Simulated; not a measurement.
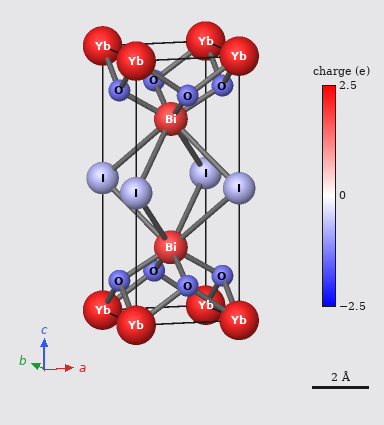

The figure gives a ball-and-stick picture of the atoms, viewed slightly off an axis. Thin lines show the simulation cell, with boundary atoms drawn in all their periodic places. The atoms of this YbBi₂IO₄ cell are coloured by their Bader charge.

Computational set-up: unnamed code, DFT, PAW plane waves, r2SCAN, wavefunction cutoff 500 eV, a 6×6×3 grid in reciprocal space, Fermi-Dirac smearing of 0.1 eV, no spin polarisation (a spin-restricted run, not always the ground state).

Question: Interpret the colouring.

Answer: Most positive: Yb; most negative: O. Charges: about Yb +2.1 e; Bi +1.8 e; I -0.6 e; O -1.3 e.

The structure is a generated cell, made by putting these elements into a known structure type (the compound may or may not exist in this form); no relaxation was done. A calculation with the program used it as input.

The run behind this (8 atoms in its input) needed 93 s of wall time on one thread (processor not recorded). The program was a development build.
